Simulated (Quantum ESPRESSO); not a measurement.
# CaO: fields calculation

CaO (2 atoms in the cell), computed with Kohn-Sham DFT of a periodic cell, PBEsol with D3(BJ), GBRV 1.5 PBEsol, no spin polarisation (Quantum ESPRESSO 7.5).

The structure was made by swapping elements on the sites of another compound; it need not be a known phase. Some settings of this run were made unusual or wrong on purpose.

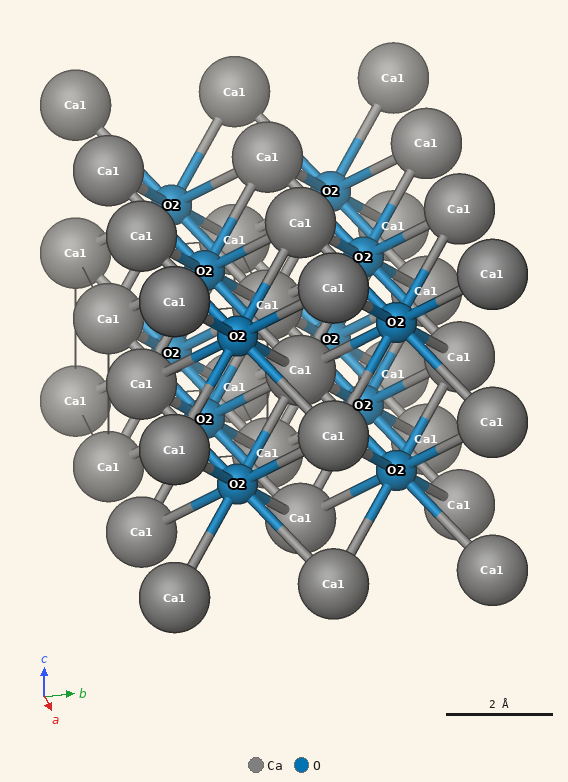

The input geometry (ball-and-stick view of the cell of the calculation, repeated 3 × 2 × 2, seen at an oblique angle; atoms are numbered from 1 in the order of the input). An atom can appear more than once, as a periodic image. Near neighbours in the periodic cell (some may lie outside the picture): Ca has 8 O at 2.66 Å; O has 8 Ca at 2.66 Å.

## What the run reported

- outcome: converged
- space group (tolerance 0.01 Å): Pm-3m (221)
- electrons treated: 16
- free energy: −1346.5767 eV
- Fermi energy: 13.106 eV
- gap on the k-point mesh: none (metallic)
- pressure: −840.75 GPa
- largest force (length of the vector): under 0.001 eV/Å
- hardware: 1 thread of AMD EPYC (Zen 5), 16 GiB of memory available, shared host
- wall time: 1.2 s
- peak memory: 0.09 GiB

## Diagnosis

Some settings of this run were drawn to be unusual or wrong (ecut_scale set to 0.15). It converged; results that depend on the unusual settings are not reference values. Notes on the run: negative rho.

## Input
```
&CONTROL
  calculation = 'scf'
  prefix = 'pwscf'
  outdir = './tmp'
  pseudo_dir = './pseudo'
  tprnfor = .true.
  tstress = .true.
  disk_io = 'low'
/
&SYSTEM
  ibrav = 0
  nat = 2
  ntyp = 2
  ecutwfc = 7
  ecutrho = 54
  nbnd = 14
  occupations = 'smearing'
  smearing = 'fd'
  degauss = 0.00734986
  vdw_corr = 'grimme-d3'
  dftd3_version = 4
/
&ELECTRONS
  conv_thr = 4d-10
  electron_maxstep = 50
  mixing_beta = 0.5
/
ATOMIC_SPECIES
Ca    40.0780 ca_pbesol_v1.uspp.F.UPF
O     15.9990 o_pbesol_v1.2.uspp.F.UPF
CELL_PARAMETERS angstrom
   3.0764151800    0.0000000000    0.0000000000
   0.0000000000    3.0764151800    0.0000000000
   0.0000000000    0.0000000000    3.0764151800
ATOMIC_POSITIONS crystal
Ca     0.0000000000    0.0000000000    0.0000000000
O      0.5000000000    0.5000000000    0.5000000000
K_POINTS automatic
9 9 9 0 0 0
```

Launch command:
```bash
OMP_NUM_THREADS=1 pw.x -in pw.in > pw.out
```

## Output
```
This program is part of the open-source Quantum ESPRESSO suite
     for quantum simulation of materials; please cite
         "P. Giannozzi et al., J. Phys.:Condens. Matter 21 395502 (2009);
         "P. Giannozzi et al., J. Phys.:Condens. Matter 29 465901 (2017);
         "P. Giannozzi et al., J. Chem. Phys. 152 154105 (2020);
          URL
     in publications or presentations arising from this work. More details at

     Message from routine setup:
     using ibrav=0 with symmetry is DISCOURAGED, use correct ibrav instead

     G-vector sticks info
     --------------------
     sticks:   dense  smooth     PW     G-vecs:    dense   smooth      PW
     Sum         145      69     37                 1357      461     147

     Using Slab Decomposition

     bravais-lattice index     =            0
     lattice parameter (alat)  =       5.8136  a.u.
     unit-cell volume          =     196.4859 (a.u.)^3
     number of atoms/cell      =            2
     number of atomic types    =            2
     number of electrons       =        16.00
     number of Kohn-Sham states=           14
     kinetic-energy cutoff     =       7.0000  Ry
     charge density cutoff     =      54.0000  Ry
     scf convergence threshold =      4.0E-10
     mixing beta               =       0.5000
     number of iterations used =            8  plain     mixing
     Exchange-correlation= SLA  PW   PSX  PSC
                           (   1   4  10   8   0   0   0)

     celldm(1)=   5.813582  celldm(2)=   0.000000  celldm(3)=   0.000000
     celldm(4)=   0.000000  celldm(5)=   0.000000  celldm(6)=   0.000000

     crystal axes: (cart. coord. in units of alat)
               a(1) = (   1.000000   0.000000   0.000000 )
               a(2) = (   0.000000   1.000000   0.000000 )
               a(3) = (   0.000000   0.000000   1.000000 )

     reciprocal axes: (cart. coord. in units 2 pi/alat)
               b(1) = (  1.000000  0.000000  0.000000 )
               b(2) = (  0.000000  1.000000  0.000000 )
               b(3) = (  0.000000  0.000000  1.000000 )

     PseudoPot. # 1 for Ca read from file:
     ca_pbesol_v1.uspp.F.UPF
     Pseudo is Ultrasoft + core correction, Zval = 10.0
     Generated by new atomic code, or converted to UPF format
     Using radial grid of  845 points,  6 beta functions with:
                l(1) =   0
                l(2) =   0
                l(3) =   1
                l(4) =   1
                l(5) =   2
                l(6) =   2
     Q(r) pseudized with  8 coefficients,  rinner =    1.500   1.500   1.500
                                                       1.500   1.500

     PseudoPot. # 2 for O  read from file:
     o_pbesol_v1.2.uspp.F.UPF
     Pseudo is Ultrasoft + core correction, Zval =  6.0
     Generated by new atomic code, or converted to UPF format
     Using radial grid of  737 points,  5 beta functions with:
                l(1) =   0
                l(2) =   0
                l(3) =   1
                l(4) =   1
                l(5) =   2
     Q(r) pseudized with  8 coefficients,  rinner =    0.900   0.900   0.900
                                                       0.900   0.900

     atomic species   valence    mass     pseudopotential
     Ca               10.00    40.07800     Ca( 1.00)
     O                 6.00    15.99900     O ( 1.00)

     48 Sym. Ops., with inversion, found

   Cartesian axes

     site n.     atom                  positions (alat units)
         1        Ca     tau(   1) = (   0.0000000   0.0000000   0.0000000  )
         2        O      tau(   2) = (   0.5000000   0.5000000   0.5000000  )

     --------------------------------------------
     DFT-D3 Dispersion Correction (3-body terms):
     --------------------------------------------
       Reference C6 values for interpolation:

         atom   Coordination number   C6
         O          0.000            31.01
         O          0.993            25.63
         O          1.989            20.74
         Ca         0.000          4705.37
         Ca         0.983          3050.38
         Ca         1.935           686.67

       Values used:

         atom   Coordination number  R0_AB[au]  C6      C8
         Ca        16.168            3.877    686.67 103151.01
         O          6.424            2.345     20.74    418.58

         Molecular C6 ( Ry / a.u.^6 ) =       912.38

     number of k points=    35  Fermi-Dirac smearing, width (Ry)=  0.0073
                       cart. coord. in units 2pi/alat
        k(    1) = (   0.0000000   0.0000000   0.0000000), wk =   0.0027435
        k(    2) = (   0.0000000   0.0000000   0.1111111), wk =   0.0164609
        k(    3) = (   0.0000000   0.0000000   0.2222222), wk =   0.0164609
        k(    4) = (   0.0000000   0.0000000   0.3333333), wk =   0.0164609
        k(    5) = (   0.0000000   0.0000000   0.4444444), wk =   0.0164609
        k(    6) = (   0.0000000   0.1111111   0.1111111), wk =   0.0329218
        k(    7) = (   0.0000000   0.1111111   0.2222222), wk =   0.0658436
        k(    8) = (   0.0000000   0.1111111   0.3333333), wk =   0.0658436
        k(    9) = (   0.0000000   0.1111111   0.4444444), wk =   0.0658436
        k(   10) = (   0.0000000   0.2222222   0.2222222), wk =   0.0329218
        k(   11) = (   0.0000000   0.2222222   0.3333333), wk =   0.0658436
        k(   12) = (   0.0000000   0.2222222   0.4444444), wk =   0.0658436
        k(   13) = (   0.0000000   0.3333333   0.3333333), wk =   0.0329218
        k(   14) = (   0.0000000   0.3333333   0.4444444), wk =   0.0658436
        k(   15) = (   0.0000000   0.4444444   0.4444444), wk =   0.0329218
        k(   16) = (   0.1111111   0.1111111   0.1111111), wk =   0.0219479
        k(   17) = (   0.1111111   0.1111111   0.2222222), wk =   0.0658436
        k(   18) = (   0.1111111   0.1111111   0.3333333), wk =   0.0658436
        k(   19) = (   0.1111111   0.1111111   0.4444444), wk =   0.0658436
        k(   20) = (   0.1111111   0.2222222   0.2222222), wk =   0.0658436
        k(   21) = (   0.1111111   0.2222222   0.3333333), wk =   0.1316872
        k(   22) = (   0.1111111   0.2222222   0.4444444), wk =   0.1316872
        k(   23) = (   0.1111111   0.3333333   0.3333333), wk =   0.0658436
        k(   24) = (   0.1111111   0.3333333   0.4444444), wk =   0.1316872
        k(   25) = (   0.1111111   0.4444444   0.4444444), wk =   0.0658436
        k(   26) = (   0.2222222   0.2222222   0.2222222), wk =   0.0219479
        k(   27) = (   0.2222222   0.2222222   0.3333333), wk =   0.0658436
        k(   28) = (   0.2222222   0.2222222   0.4444444), wk =   0.0658436
        k(   29) = (   0.2222222   0.3333333   0.3333333), wk =   0.0658436
        k(   30) = (   0.2222222   0.3333333   0.4444444), wk =   0.1316872
        k(   31) = (   0.2222222   0.4444444   0.4444444), wk =   0.0658436
        k(   32) = (   0.3333333   0.3333333   0.3333333), wk =   0.0219479
        k(   33) = (   0.3333333   0.3333333   0.4444444), wk =   0.0658436
        k(   34) = (   0.3333333   0.4444444   0.4444444), wk =   0.0658436
        k(   35) = (   0.4444444   0.4444444   0.4444444), wk =   0.0219479

     Dense  grid:     1357 G-vectors     FFT dimensions: (  15,  15,  15)

     Smooth grid:      461 G-vectors     FFT dimensions: (   9,   9,   9)

     Check: negative core charge=   -0.000837

     Initial potential from superposition of free atoms

     starting charge      15.9948, renormalised to      16.0000
     Starting wfcs are   14 randomized atomic wfcs

     Self-consistent Calculation

     iteration #  1     ecut=     7.00 Ry     beta= 0.50
     Davidson diagonalization with overlap
     ethr =  1.00E-02,  avg # of iterations =  3.2

     total energy              =     -98.83099315 Ry
     estimated scf accuracy    <       3.90664644 Ry

     iteration #  2     ecut=     7.00 Ry     beta= 0.50
     Davidson diagonalization with overlap
     ethr =  1.00E-02,  avg # of iterations =  2.0

     negative rho (up, down):  1.005E-03 0.000E+00

     total energy              =     -98.95687360 Ry
     estimated scf accuracy    <       0.53328143 Ry

     iteration #  3     ecut=     7.00 Ry     beta= 0.50
     Davidson diagonalization with overlap
     ethr =  3.33E-03,  avg # of iterations =  1.0

     negative rho (up, down):  2.965E-03 0.000E+00

     total energy              =     -98.96836146 Ry
     estimated scf accuracy    <       0.04636662 Ry

     iteration #  4     ecut=     7.00 Ry     beta= 0.50
     Davidson diagonalization with overlap
     ethr =  2.90E-04,  avg # of iterations =  1.7

     negative rho (up, down):  2.980E-03 0.000E+00

     total energy              =     -98.97145282 Ry
     estimated scf accuracy    <       0.00200544 Ry

     iteration #  5     ecut=     7.00 Ry     beta= 0.50
     Davidson diagonalization with overlap
     ethr =  1.25E-05,  avg # of iterations =  2.0

     negative rho (up, down):  2.720E-03 0.000E+00

     total energy              =     -98.97153017 Ry
     estimated scf accuracy    <       0.00004460 Ry

     iteration #  6     ecut=     7.00 Ry     beta= 0.50
     Davidson diagonalization with overlap
     ethr =  2.79E-07,  avg # of iterations =  1.9

     negative rho (up, down):  2.584E-03 0.000E+00

     total energy              =     -98.97155343 Ry
     estimated scf accuracy    <       0.00000074 Ry

     iteration #  7     ecut=     7.00 Ry     beta= 0.50
     Davidson diagonalization with overlap
     ethr =  4.60E-09,  avg # of iterations =  1.7

     negative rho (up, down):  2.515E-03 0.000E+00

     total energy              =     -98.97155709 Ry
     estimated scf accuracy    <       0.00000015 Ry

     iteration #  8     ecut=     7.00 Ry     beta= 0.50
     Davidson diagonalization with overlap
     ethr =  9.07E-10,  avg # of iterations =  1.9

     negative rho (up, down):  2.481E-03 0.000E+00

     total energy              =     -98.97155803 Ry
     estimated scf accuracy    <          6.6E-10 Ry

     iteration #  9     ecut=     7.00 Ry     beta= 0.50
     Davidson diagonalization with overlap
     ethr =  4.15E-12,  avg # of iterations =  2.1

     negative rho (up, down):  2.465E-03 0.000E+00

     total energy              =     -98.97155825 Ry
     estimated scf accuracy    <          9.1E-10 Ry

     iteration # 10     ecut=     7.00 Ry     beta= 0.50
     Davidson diagonalization with overlap
     ethr =  4.15E-12,  avg # of iterations =  2.0

     negative rho (up, down):  2.448E-03 0.000E+00

     End of self-consistent calculation

          k = 0.0000 0.0000 0.0000 (    57 PWs)   bands (ev):

   -37.0510 -16.8160  -9.7917  -9.7917  -9.7917  13.1238  13.5831  13.5831
    13.5831  13.6818  13.6818  23.9523  23.9523  23.9523

          k = 0.0000 0.0000 0.1111 (    69 PWs)   bands (ev):

   -38.2576 -17.9709 -11.9458 -11.9458 -11.7562   8.1676   9.2681   9.2681
    13.1861  13.4063  14.6564  20.7408  22.2327  22.2327

          k = 0.0000 0.0000 0.2222 (    69 PWs)   bands (ev):

   -38.3028 -17.8839 -12.0204 -12.0204 -11.9392   7.0751   8.8420   8.8420
    13.4545  14.2248  16.2750  20.6421  22.5016  22.5016

          k = 0.0000 0.0000 0.3333 (    65 PWs)   bands (ev):

   -37.9183 -17.4213 -11.7683 -11.7683  -9.7645   6.6227   8.8007   8.8007
    13.9109  17.2530  19.6179  20.6258  22.9547  22.9547

          k = 0.0000 0.0000 0.4444 (    61 PWs)   bands (ev):

   -37.5074 -17.0970 -10.6723 -10.6723  -8.8436   6.5783   9.6105   9.6105
    15.1796  18.5800  20.6370  20.6874  23.2700  23.2726

          k = 0.0000 0.1111 0.1111 (    67 PWs)   bands (ev):

   -38.0347 -17.7160 -11.8502 -11.5149 -11.1331   7.8157  10.2473  10.5263
    13.5530  13.6859  14.9576  21.5520  21.8189  22.4239

          k = 0.0000 0.1111 0.2222 (    66 PWs)   bands (ev):

   -37.9389 -17.5118 -11.7511 -11.1401 -11.0488   7.3293   9.1474  10.4394
    13.9269  14.9371  16.5767  21.1079  22.5912  22.6342

          k = 0.0000 0.1111 0.3333 (    64 PWs)   bands (ev):

   -37.7903 -17.3304 -11.7164 -11.3126  -9.4533   6.9277   8.8780   9.0018
    14.5360  17.2417  19.5529  20.2882  22.7792  22.7806

          k = 0.0000 0.1111 0.4444 (    63 PWs)   bands (ev):

   -37.6992 -17.2143 -11.7390 -10.6273  -9.5461   6.6064   8.5092   9.7047
    14.9736  18.2256  20.2924  20.4090  22.6436  22.9335

          k = 0.0000 0.2222 0.2222 (    65 PWs)   bands (ev):

   -37.8222 -17.3541 -11.5905 -11.0690 -10.5480   7.4976   9.7490   9.8650
    14.8200  15.7019  16.4468  20.7762  22.1289  22.5914

          k = 0.0000 0.2222 0.3333 (    63 PWs)   bands (ev):

   -37.6281 -17.1435 -11.2540 -10.6057  -9.9475   7.6108   9.3374   9.3424
    15.6424  16.0196  19.8801  20.3267  22.2312  22.4214

          k = 0.0000 0.2222 0.4444 (    58 PWs)   bands (ev):

   -37.1750 -16.7202  -9.9959  -9.8782  -9.0018   8.0439   9.8739  10.3037
    15.8471  17.8349  20.6069  21.1075  22.1148  23.9864

          k = 0.0000 0.3333 0.3333 (    62 PWs)   bands (ev):

   -37.5534 -17.0494 -10.9255 -10.3535 -10.3138   8.0177   9.3230  10.1394
    15.6241  15.9019  20.1483  20.5228  21.4879  22.5237

          k = 0.0000 0.3333 0.4444 (    58 PWs)   bands (ev):

   -37.1524 -16.6810 -10.5150  -9.2189  -9.1575   8.8471   9.4327  11.0916
    15.4130  16.1981  19.9948  21.0314  22.0203  24.8790

          k = 0.0000 0.4444 0.4444 (    56 PWs)   bands (ev):

   -36.9957 -16.4460  -9.6125  -9.6058  -8.4830   9.3472   9.5278  11.9200
    14.9324  15.0644  19.8658  19.9695  25.2076  26.2949

          k = 0.1111 0.1111 0.1111 (    66 PWs)   bands (ev):

   -37.9503 -17.6152 -11.8378 -11.1239 -11.1239   7.5996  10.5164  10.5164
    13.8804  13.8804  15.4773  21.9215  21.9215  22.6918

          k = 0.1111 0.1111 0.2222 (    67 PWs)   bands (ev):

   -38.0199 -17.5373 -11.9357 -11.8859 -10.5010   7.5536   8.7649   9.1965
    14.0585  15.4085  16.5854  20.6064  22.2355  22.2989

          k = 0.1111 0.1111 0.3333 (    61 PWs)   bands (ev):

   -37.4671 -17.0602 -11.1674 -10.1828  -9.1509   7.4854   8.8847  10.5081
    15.2683  17.4071  19.6151  21.0570  22.4569  22.5984

          k = 0.1111 0.1111 0.4444 (    60 PWs)   bands (ev):

   -37.3784 -16.9109 -11.1541 -10.1375  -8.8196   7.2838   8.7552  10.4114
    15.4151  18.6293  20.1098  21.0519  22.4725  23.0703

          k = 0.1111 0.2222 0.2222 (    63 PWs)   bands (ev):

   -37.6212 -17.1876 -11.3541 -11.2496  -8.8499   8.1998   9.2590   9.7896
    15.8230  16.6470  16.9703  20.1705  21.8049  22.1184

          k = 0.1111 0.2222 0.3333 (    61 PWs)   bands (ev):

   -37.4617 -17.0162 -11.1195 -10.3208  -9.1988   7.7273   9.2071  10.1874
    15.7864  16.9408  19.9035  20.8745  21.3868  22.6098

          k = 0.1111 0.2222 0.4444 (    58 PWs)   bands (ev):

   -37.1877 -16.7462 -10.8989  -9.3566  -8.8626   7.8311   9.0318  11.2764
    16.0207  18.0347  19.8457  21.4037  22.1533  23.6990

          k = 0.1111 0.3333 0.3333 (    62 PWs)   bands (ev):

   -37.5669 -17.0327 -11.1688 -10.9155  -9.4616   8.1662   8.6296  10.2370
    15.7968  16.7451  19.4450  20.6079  20.7912  22.9188

          k = 0.1111 0.3333 0.4444 (    59 PWs)   bands (ev):

   -37.2698 -16.7508 -10.6080  -9.9020  -9.2615   8.2546   9.0628  10.6242
    15.8118  16.6716  19.4641  21.1328  22.5065  24.7379

          k = 0.1111 0.4444 0.4444 (    59 PWs)   bands (ev):

   -37.2529 -16.6781 -10.6331 -10.0357  -9.2023   8.4924   8.8257  10.2970
    15.1706  16.2282  19.1857  20.0908  25.6325  25.7604

          k = 0.2222 0.2222 0.2222 (    60 PWs)   bands (ev):

   -37.3512 -16.9379 -10.5394 -10.5394  -8.9710   9.2430   9.4748   9.4748
    17.0349  17.0349  18.2645  20.9852  21.8678  21.8678

          k = 0.2222 0.2222 0.3333 (    63 PWs)   bands (ev):

   -37.6719 -17.1282 -11.7647 -10.6500  -9.9146   7.4443   7.9596   9.8026
    16.2950  17.1688  19.4032  20.7380  21.2872  22.0719

          k = 0.2222 0.2222 0.4444 (    62 PWs)   bands (ev):

   -37.5927 -17.0348 -11.8208 -10.5899  -9.5528   7.2752   7.7893  10.3279
    16.2175  17.0605  18.7046  21.5661  22.2461  23.1373

          k = 0.2222 0.3333 0.3333 (    60 PWs)   bands (ev):

   -37.3356 -16.8396 -10.7764 -10.2470  -9.4587   7.8742   8.7724   9.8803
    16.9710  18.4304  19.8030  20.1694  22.4726  22.7268

          k = 0.2222 0.3333 0.4444 (    61 PWs)   bands (ev):

   -37.4670 -16.8874 -11.0414 -10.4106  -9.8648   7.5595   8.1427   9.5580
    16.7057  17.3656  18.8583  21.7267  22.9466  24.0836

          k = 0.2222 0.4444 0.4444 (    61 PWs)   bands (ev):

   -37.4887 -16.8823 -11.8060 -10.1363  -9.7272   7.5184   7.8280   7.9585
    16.1020  18.1924  20.7441  21.0575  25.1995  25.3644

          k = 0.3333 0.3333 0.3333 (    57 PWs)   bands (ev):

   -37.0320 -16.5048  -9.8901  -9.5313  -9.5313   7.8501   7.8501  10.2158
    18.4645  20.5432  20.5432  20.8805  23.7517  23.7517

          k = 0.3333 0.3333 0.4444 (    62 PWs)   bands (ev):

   -37.5594 -16.9341 -11.7951 -10.2125 -10.0637   7.3554   7.5867   7.5910
    17.9308  18.6790  19.8142  22.5864  23.1492  23.5579

          k = 0.3333 0.4444 0.4444 (    60 PWs)   bands (ev):

   -37.4116 -16.7892 -11.4523  -9.9519  -9.7609   7.0315   7.3950   7.4238
    18.0934  20.3026  21.9062  22.0492  24.3770  24.6721

          k = 0.4444 0.4444 0.4444 (    56 PWs)   bands (ev):

   -37.1079 -16.4589  -9.6745  -9.6541  -9.6541   7.2094   7.2094   7.2874
    22.0772  22.8127  22.8127  23.8461  23.8854  23.8854

     the Fermi energy is    13.1061 ev

!    total energy              =     -98.97155832 Ry
     estimated scf accuracy    <          5.2E-11 Ry
     smearing contrib. (-TS)   =      -0.00015507 Ry
     internal energy E=F+TS    =     -98.97140325 Ry

     The total energy is F=E-TS. E is the sum of the following terms:
     one-electron contribution =      -9.93732076 Ry
     hartree contribution      =      10.55687734 Ry
     xc contribution           =     -16.62928089 Ry
     ewald contribution        =     -82.92731788 Ry
     DFT-D3 Dispersion         =      -0.03436106 Ry

     convergence has been achieved in  10 iterations

     negative rho (up, down):  2.448E-03 0.000E+00

     Forces acting on atoms (cartesian axes, Ry/au):

     atom    1 type  1   force =     0.00000000    0.00000000    0.00000000
     atom    2 type  2   force =     0.00000000    0.00000000    0.00000000

     Total force =     0.000000     Total SCF correction =     0.000000

     Computing stress (Cartesian axis) and pressure

     negative rho (up, down):  2.448E-03 0.000E+00
          total   stress  (Ry/bohr**3)                   (kbar)     P=    -8407.47
  -0.05715282   0.00000000   0.00000000        -8407.47        0.00        0.00
   0.00000000  -0.05715282   0.00000000            0.00    -8407.47        0.00
   0.00000000   0.00000000  -0.05715282            0.00        0.00    -8407.47

=------------------------------------------------------------------------------=
   JOB DONE.
=------------------------------------------------------------------------------=
```
